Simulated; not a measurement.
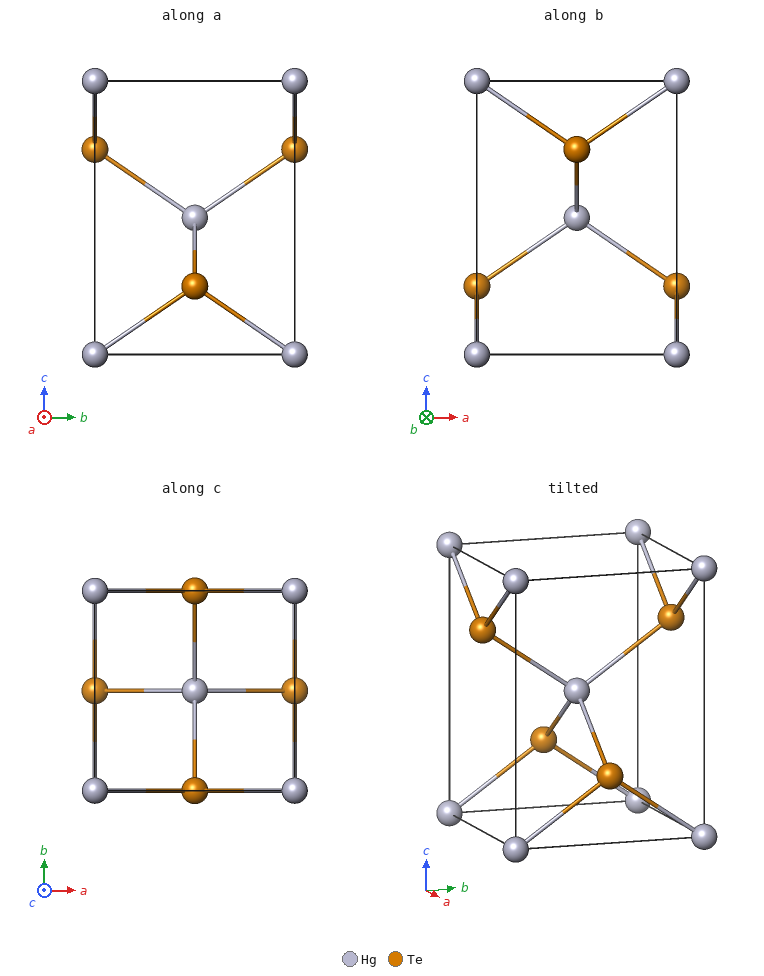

The crystal in a ball-and-stick representation, seen along the a axis, along the b axis, along the c axis and slightly off an axis. The outline marks the conventional unit cell.

Lattice parameters: a = 4.805 Å, b = 4.805 Å, c = 6.578 Å, α = 90.00°, β = 90.00°, γ = 90.00°.

**Transcribe the picture into a table of Wyckoff sites.**

Space group I-4m2 (No. 119).
```
atom  site       x       y       z
  Hg    2a  0.0000  0.0000  0.0000
  Te    2c  0.5000  0.0000  0.7500
```

The model was built from a structure type filled with these elements by a generator (whether the compound takes this form wasn't checked). The cell was then strained or its atoms displaced on purpose. It was run through an electronic-structure code as a DFT input.

The r2SCAN single point behind this (2 atoms in its input) took 6.8 s (wall time) on 4 threads of Arm Neoverse N1. The host was shared, and the program was a development build.
